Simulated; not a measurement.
SrCl2: Wannier-function calculation

The run: Wannier-function calculation of SrCl2 (Fm-3m, 3 atoms in the cell). Method and program: maximally localised Wannier functions of PBE bands, plane waves, PAW, no spin polarisation.

The structure was built on a prototype by a generator. The geometry comes from this level: r2SCAN. It belongs to a series of runs on one base structure; here: anion p.

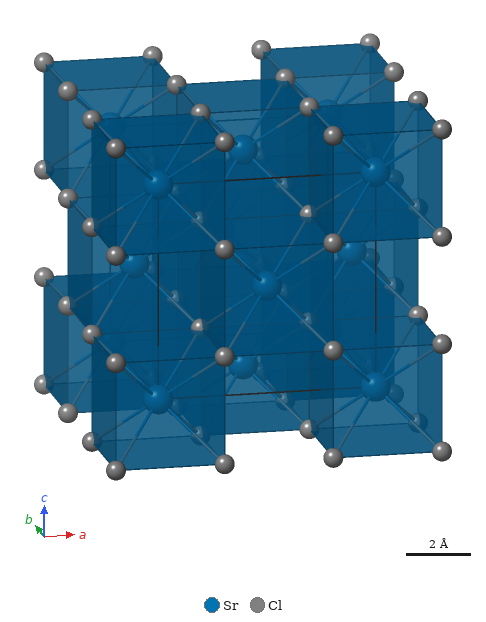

Figure 1. The input geometry (polyhedral view of the cell 4 times as large as that of the calculation, set on its symmetry axes, seen slightly off an axis; polyhedra are completed across the faces of the cell).

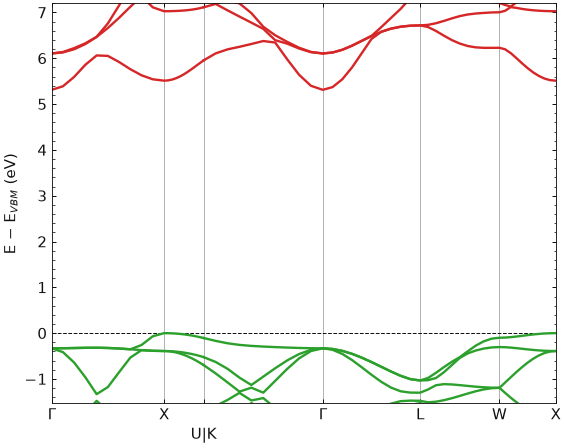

Figure 2. Band structure along Γ–X–U|K–Γ–L–W–X, with energies from the valence-band top. There is a gap of 5.31 eV on this path, indirect, from X to Γ.

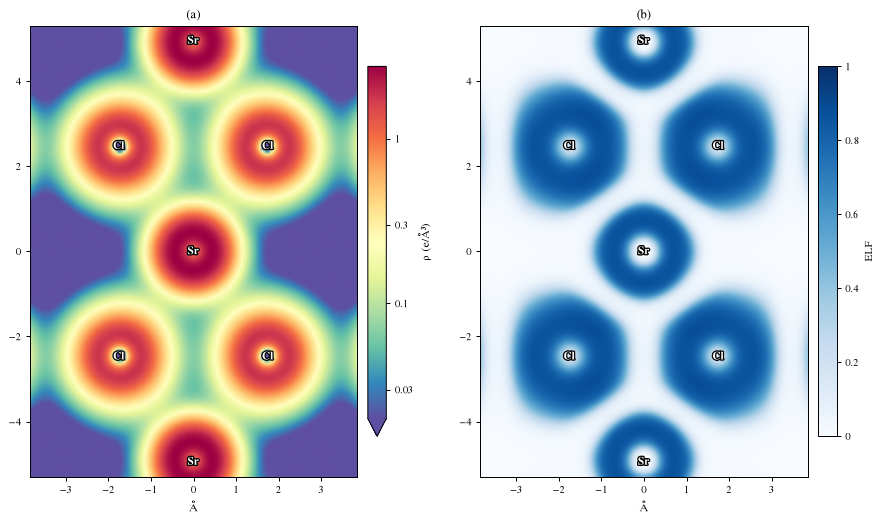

Figure 3. (a) valence pseudo-density; (b) electron localisation function on the (110) plane of the conventional cell. The section cuts through Sr and Cl sites. Sr–Cl (3.03 Å): the density is about 0.14 e/Å³ at the midpoint; the ELF peaks at about 0.90 in the valence shell of Cl, 0.8 Å from its nucleus, and drops to about 0.05 between the two atoms, as expected for ionic bonding with no shared pair. Away from the nuclei the density in this plane falls to 0.002 e/Å³ at its lowest. The strong features right at Sr lie inside the PAW spheres (semicore, d or f shells) and say nothing about bonding. The plotted fields are those of the smooth pseudo-waves, so they aren't physical inside the PAW spheres.

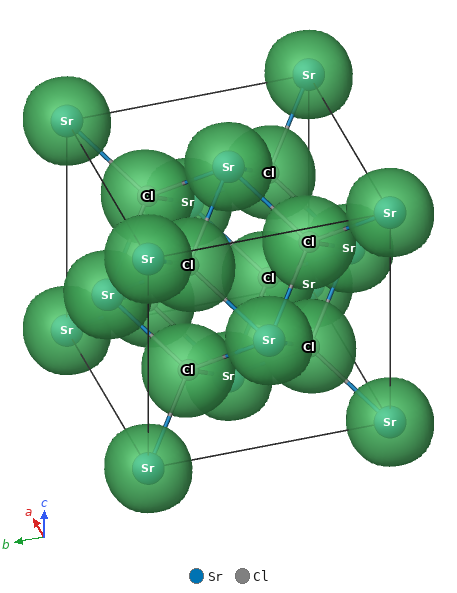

Figure 4. Isosurface of the valence electron density at 0.2 e/Å³ (green), seen at an oblique angle. Sticks mark near contacts. The outline is the cell set on symmetry axes. At this value the density breaks into separate islands; it holds about 85 % of the electrons treated as valence (semicore included). It is pinched off along the Sr–Cl (3.03 Å) contacts. On the grid the lowest density along these lines, outside the cores, is 0.13 e/Å³ (Sr–Cl, 3.03 Å).

The input and output of the run follow.

Input file
```yaml
crystal:
  lattice:
    - [0.0, 3.4977180853, 3.4977180853]
    - [3.4977180853, 0.0, 3.4977180853]
    - [3.4977180853, 3.4977180853, 0.0]
  atoms:
    - { symbol: Sr, position: [0.0, 0.0, 0.0] }
    - { symbol: Cl, position: [0.25, 0.25, 0.25] }
    - { symbol: Cl, position: [0.75, 0.75, 0.75] }
kpoints:
  mp_grid: { grid: [6, 6, 6] }
  band_path:
    path:
      - [[0.0, 0.0, 0.0], [0.5, 1.056158510723e-34, 0.5], [0.625, 0.25, 0.625]]
      - [[0.375, 0.375, 0.75], [0.0, 0.0, 0.0], [0.5, 0.5, 0.5], [0.5, 0.25, 0.75], [0.5, 1.056158510723e-34, 0.5]]
    npoints: 10
hamiltonian:
  xc: pbe
scf:
  occupations: { method: fixed }
  n_extra_bands: 6
output:
  forces: false
  stress: false
  eigenvalues: true
  wannier:
    kmesh: [4, 4, 4]
    projections: [{ species: Cl, l: p, shell: 3 }]
    minimise: true
    write_hr: true
    conv_tol: 1.0e-08
    max_iter: 3000
  write_density: true
  write_potential: true
  elf: true
  volumetric_format: npy
```

File wannier.win
```
! dft wannier90 interface
! projections by site (counted from 0) and shell: 1 3P, 2 3P
! states of the run's bands (counted from 1): 7-12
! their least projectability: 0.9626
num_bands = 6
num_wann  = 6
num_iter  = 2000
conv_tol = 1e-8
conv_window = 5
guiding_centres = true
write_hr = true

begin unit_cell_cart
Ang
                      0.0             3.4977180853             3.4977180853
             3.4977180853                      0.0             3.4977180853
             3.4977180853             3.4977180853                      0.0
end unit_cell_cart

begin atoms_frac
Sr                       0.0                      0.0                      0.0
Cl                      0.25                     0.25                     0.25
Cl                      0.75                     0.75                     0.75
end atoms_frac

mp_grid = 4 4 4
```

Run as:
```bash
dft run input.yaml --threads 4 --pin off --max-ram 3686MiB --backend cpu --events-out ev --progress --plain --runs-dir out
```

Output
```
scf.n_extra_bands = 6 over 12 filled bands (N_el = 24.0): the run solves 18 bands
Engine: dft, aarch64-unknown-linux-gnu
Pseudopotentials: kind: paw
Pseudopotential: Sr, paw, valence charge 10, recommended cutoff 420 eV (normal), Sr.paw
Pseudopotential: Cl, paw, valence charge 7, recommended cutoff 420 eV (normal), Cl.paw
Functional definition: PBE
  parameter kappa = 0.804
  parameter beta = 0.06672455060314922
  exchange = pbe_x(kappa = kappa, mu = beta*pi^2/3)
  correlation = pbe_c(beta = beta)
Crystal: 3 atoms, lattice volume = 85.582 Å³
Basis set: ecut = 420 eV, 1687 PW (Γ)
Bands: 18, of which v1, the nominal top of the filled ones, is band 12 counted from 1 (11 counted from 0)
Symmetry: 48 space group operations
Space group: Fm-3m (ITA 225), of the structure as read, at distance tolerance 4.4e-5 Å
k-points: 16 of 216
Non-local potential: Sr, projectors of the file, l = 0: 3, l = 1: 2, l = 2: 2
Non-local potential: Cl, projectors of the file, l = 0: 2, l = 1: 2, l = 2: 2
PAW form: soft (Blöchl's): semilocal exchange-correlation on the pseudo side does not see the compensation charge
PAW one-centre angular grid: Sr, 110 points (default); XC on 64 Gauss nodes
PAW one-centre angular grid: Cl, 110 points (default); XC on 64 Gauss nodes
Initial density: superposition of atomic densities (neutral atoms: chi_scale 0, normalization atom), corrected by the library's trained network
Initial wavefunctions: pseudopotential atomic-orbital guess
Functional: x = pbe(κ = 0.804, μ = 0.2195149727645171), c = pbe(β = 0.06672455060314922)
SCF iter   1: F=—  HF=-5710.727221 eV  |F-HF|=—  |Δ(HF+E_count)|=         —  Δρ=3.51e-4  dr2=6.90e-5  ethr=1.77e-3  ⟨swp⟩=6.8  Hψ=1664  notcnv=0  defer=54
preconditioner: auto → none  [insulator: Δε(μ)=5.311 eV  Ē_g=14.577 eV  n_scr=14 (ndim 8)  ℏωp=18.8 eV  f_vac=0.093  ε∞_Penn≈2.7]
SCF iter   2: F=—  HF=-5710.728352 eV  |F-HF|=—  |Δ(HF+E_count)|=   1.13e-3  Δρ=1.89e-4  dr2=1.65e-5  ethr=2.87e-7  ⟨swp⟩=3.1  Hψ=822  notcnv=0  defer=62
SCF iter   3: F=—  HF=-5710.728379 eV  |F-HF|=—  |Δ(HF+E_count)|=   2.75e-5  Δρ=1.01e-4  dr2=2.96e-6  ethr=6.89e-8  ⟨swp⟩=2.0  Hψ=375  notcnv=0  defer=62
SCF iter   4: F=—  HF=-5710.728413 eV  |F-HF|=—  |Δ(HF+E_count)|=   3.37e-5  Δρ=1.91e-5  dr2=3.36e-7  ethr=1.23e-8  ⟨swp⟩=2.0  Hψ=473  notcnv=0  defer=64
iter 5 did not close the SCF: its close was put off for the readings that it lacked (scf_convergence_deferred on its scf_iter line)
SCF iter   5: F=-5710.728413 eV  HF=-5710.728413 eV  |F-HF|=5.16e-9  |Δ(HF+E_count)|=   4.39e-8  Δρ=8.71e-6  dr2=6.25e-8  ethr=1.40e-9  ⟨swp⟩=2.7  Hψ=402  notcnv=0  defer=64
SCF iter   6: F=-5710.728413 eV  HF=-5710.728413 eV  |F-HF|=2.52e-10  |Δ(HF+E_count)|=   1.63e-8  Δρ=3.33e-6  dr2=8.67e-9  ethr=2.60e-10  ⟨swp⟩=8.6  Hψ=1582  notcnv=0
SCF 1 converged in 6 iterations: F = -5710.728413 eV  dr2 = 8.67e-9
  greatest PAW one-centre occupation: 0.986 electrons in one spin orbital (limit 2), on the Sr atom at site 0 (counted from 0), in its partial waves of l = 0
NSCF: frozen V_eff on 62 k-points
NSCF: frozen V_eff on 11 k-points
the Wannier pass solved 11 of the 64 points of its mesh, and has the states at the others by symmetry: states obtained by the crystal's operations at points that were solved too leave a residual of 2.13e-13 eV (read by the count's bands and the next), within 6.67e-6 eV
SCF converged after 6 iterations
Free energy (F): -5710.728413 eV
Harris-Foulkes:  -5710.728413 eV  (|F-HF|=2.52e-10)
Internal energy: -5710.728413 eV  (E = F + TS)
E sigma→0 (E₀):  -5710.728413 eV
Fermi energy:    3.022822 eV
--- Per-component energies (eV) ---
  E_band       = -148.744470
  E_kinetic    = 568.355837
  E_local      = -1186.932804  (includes V_loc(G=0)·N_el)
  E_nonlocal   = 258.789966
  E_hartree    = 326.734617
  E_xc         = -388.979698
  E_vxc        = -407.889242  (∫ρ·V_xc dr)
  E_paw        = -4013.353853  (= ΣΔE_a)
  E_vpaw       = -34.539774  (= ΣTr[D̂ρ^β])
  E_aug_tail   = 0.000179  (compensation charges beyond the density's cutoff)
  E_ewald      = -1275.342658
  E_smearing   = -0.000000  (= −TS)
  E_closure    = -0.000000  (closes the sum)
  Σ components = -5710.728413   (vs F -5710.728413, Δ=0.00e0)
--- Band table (eV; the first three rows and the last of 16) ---
  k-point 0: bands = ["-29.8265", "-11.8184", "-11.8184", "-11.8184", "-10.2516", "-9.4197", "0.9326", "0.9326", "0.9326", "2.6917", "2.6917", "2.6917", "8.3347", "9.1283", "9.1283", "11.9818", "11.9818", "11.9818"]
  k-point 1: bands = ["-29.8257", "-11.9037", "-11.8218", "-11.8218", "-10.1049", "-9.4750", "1.0324", "1.0324", "1.1135", "2.3855", "2.5457", "2.5457", "8.9228", "9.3321", "9.3321", "11.0086", "11.7277", "11.7277"]
  k-point 2: bands = ["-29.8242", "-12.0394", "-11.8285", "-11.8285", "-9.8936", "-9.5296", "1.2849", "1.2849", "1.4572", "1.8739", "2.2206", "2.2206", "9.6497", "9.6497", "9.8383", "10.9898", "11.5778", "11.5778"]
  k-point 15: bands = ["-29.8224", "-12.0857", "-11.9336", "-11.8506", "-9.6570", "-9.5556", "0.4781", "0.9540", "1.4866", "2.2082", "2.6913", "2.9539", "8.9912", "10.1158", "10.2764", "10.4328", "11.1008", "12.5041"]
Wannier search: line search 1 of at most 3000: gauge-dependent spread (as the search counts it) 0.0837544 Å², largest recent change 9.2e-5 Å² and fall left 1.4e-9 Å² against conv_tol 1.0e-8 Å², 0 stops escaped
```

File v_z.tsv
```
# z_ang	v_es[eV]	v_tot[eV]
# format = dft-planar-average/11
# xc	pbe
# density_cutoff_ev	1680
# datasets	Sr=:simpson_from_first_knot:soft	Cl=:simpson_from_first_knot:soft
# lattice	0.000000000	3.497718085	3.497718085
# lattice	3.497718085	0.000000000	3.497718085
# lattice	3.497718085	3.497718085	0.000000000
# sites	3
# site	38	0.000000000	0.000000000	0.000000000
# site	17	1.748859043	1.748859043	1.748859043
# site	17	5.246577128	5.246577128	5.246577128
0.000000	-4.197490e0	-1.439639e1
0.137403	-3.955184e0	-1.413704e1
0.274807	-3.329981e0	-1.342444e1
0.412210	-2.485868e0	-1.244274e1
0.549613	-1.542198e0	-1.133550e1
0.687017	-6.154512e-1	-1.018828e1
0.824420	1.831139e-1	-9.157621e0
0.961823	8.016254e-1	-8.266847e0
1.099227	1.293578e0	-7.438521e0
1.236630	1.789914e0	-6.612926e0
1.374033	2.406275e0	-5.608895e0
1.511437	3.172687e0	-4.445115e0
1.648840	4.065974e0	-3.313905e0
1.786243	5.060367e0	-2.111812e0
1.923647	6.099898e0	-8.098207e-1
2.061050	7.075159e0	3.473016e-1
2.198453	7.841459e0	1.227248e0
2.335857	8.285998e0	1.759556e0
2.473260	8.418176e0	1.921919e0
2.610664	8.285998e0	1.759556e0
2.748067	7.841459e0	1.227248e0
2.885470	7.075159e0	3.473016e-1
3.022874	6.099898e0	-8.098207e-1
3.160277	5.060367e0	-2.111812e0
3.297680	4.065974e0	-3.313905e0
3.435084	3.172687e0	-4.445115e0
3.572487	2.406275e0	-5.608895e0
3.709890	1.789914e0	-6.612926e0
3.847294	1.293578e0	-7.438521e0
3.984697	8.016254e-1	-8.266847e0
4.122100	1.831139e-1	-9.157621e0
4.259504	-6.154512e-1	-1.018828e1
4.396907	-1.542198e0	-1.133550e1
4.534310	-2.485868e0	-1.244274e1
4.671714	-3.329981e0	-1.342444e1
4.809117	-3.955184e0	-1.413704e1
```

File wannier.spreads.toml
```
omega_i_ang2 = 8.538743810978822
omega_d_ang2 = 0.0006655202794967862
omega_od_ang2 = 0.045234244127789154
omega_total_ang2 = 8.584643575386108
least_projectability = 0.9626317736137726
b_vectors_match_mmn = true
n_iter = 26
converged = true
rejected_fitted_steps = 0

[[wannier]]
r = [1.7325137866053928, 1.7325137712870966, 1.7168233624422014]
spread = 1.4307739266969914

[[wannier]]
r = [5.262922383911728, 5.26292238520416, 5.278612811455741]
spread = 1.4307739283049443

[[wannier]]
r = [1.7325137956112648, 1.7808947324859519, 1.7652042861302593]
spread = 1.43077392926204

[[wannier]]
r = [5.214541436800415, 5.262922367605729, 5.230231882767477]
spread = 1.4307739300080726

[[wannier]]
r = [5.262922369530285, 5.2145414366820395, 5.23023188440217]
spread = 1.4307739300555653

[[wannier]]
r = [1.780894739155888, 1.7325138185208424, 1.7652042839480637]
spread = 1.4307739310582956

[[curvature_check]]
after_line_search = 6
omega_tilde_before_ang2 = 0.08375438187431143
krylov_steps = 38
lowest_ritz_value_ang2 = -0.04258863058710997
residual_ang2 = 3.536740797286552e-20
settled = true
first_negative_step = 2
curvature_along_ang2 = -0.04258819192416187
angle_rad = 1.5707963267948966
omega_tilde_after_ang2 = 0.04780990187359533
outcome = "escaped"

[[curvature_check]]
after_line_search = 26
omega_tilde_before_ang2 = 0.045899764407285944
krylov_steps = 25
lowest_ritz_value_ang2 = 0.009463672645700492
residual_ang2 = 4.0409106434979756e-11
settled = true
outcome = "no-negative-curvature"
```

Summary

```json
{"quantity": "outcome", "value": "converged"}
{"quantity": "space group (tolerance 0.01 Å)", "value": "Fm-3m (225)"}
{"quantity": "electrons treated", "value": "24"}
{"quantity": "free energy", "value": "−5710.7284 eV"}
{"quantity": "total spread of the Wannier functions", "value": "8.585 Å²"}
{"quantity": "Fermi energy", "value": "3.023 eV"}
{"quantity": "gap on the k-point mesh", "value": "5.31 eV"}
{"quantity": "hardware", "value": "4 threads of Arm Neoverse V2, 24 GiB of memory available, shared host"}
{"quantity": "wall time", "value": "1.2 s (CPU time 4.2 s)"}
{"quantity": "peak memory", "value": "0.32 GiB"}
```
